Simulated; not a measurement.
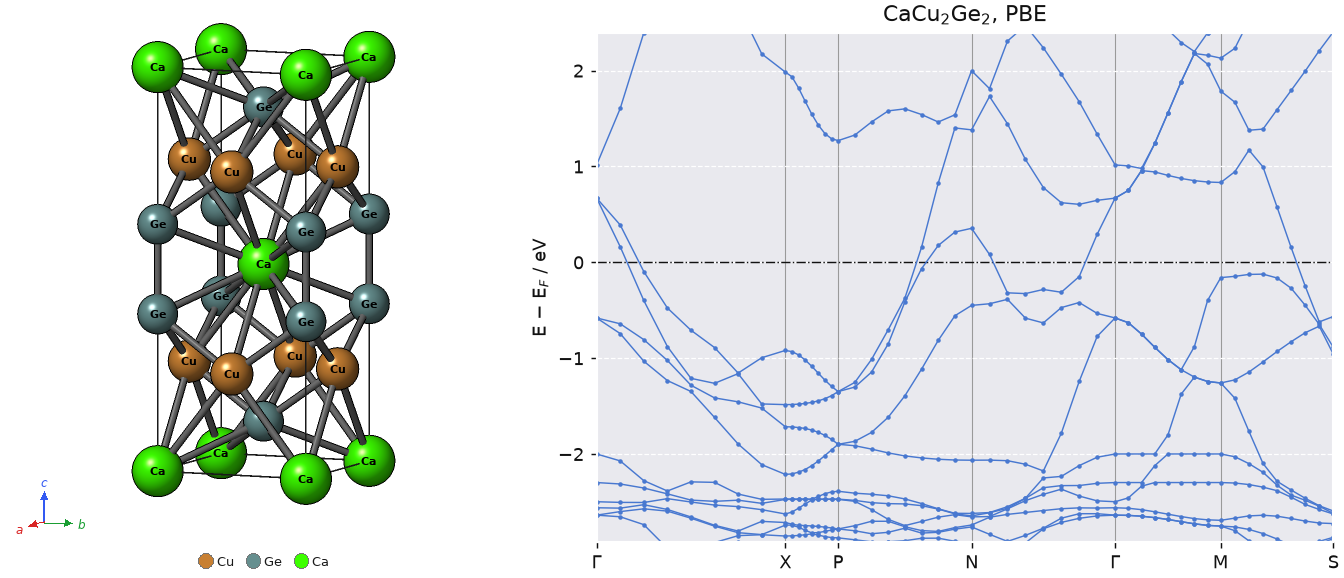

Band structure, beside the structure. Energies are counted from the Fermi level. The path runs straight from each named point to the next.

System: CaCu$_{2}$Ge$_{2}$, space group I4/mmm, 5 atoms in the cell, a structure borrowed from another compound.

```
Cu Ge Ca
1.0
     0.00000    4.19921    0.00000
     4.19921    0.00000    0.00000
     2.09961    2.09961   -5.29993
Cu Ge Ca
2 2 1
Direct
  0.75000 0.25000 0.50000
  0.25000 0.75000 0.50000
  0.38900 0.38900 0.22200
  0.61100 0.61100 0.77800
  0.00000 0.00000 0.00000
```

DFT with PBE, PAW plane waves, no spin polarisation, 9×9×7 k mesh, 420 eV cutoff.

Question: Metal, semiconductor or insulator?

Answer: A metal: 2 bands cross the Fermi level along this path.

Question: On which lines of the path do bands cross the Fermi level?

Answer: Bands cross the Fermi level on Γ–X, P–N, N–Γ and M–S, and not on X–P and Γ–M.

The structure was built from a prototype or by substitution, so it need not be a known phase. The atoms aren't at rest in this cell (largest force 1.7 eV/Å), so the relaxed material can differ.

The run behind this (5 atoms in its input) took 94 s of wall time on one thread (processor not recorded). The program was a development build.
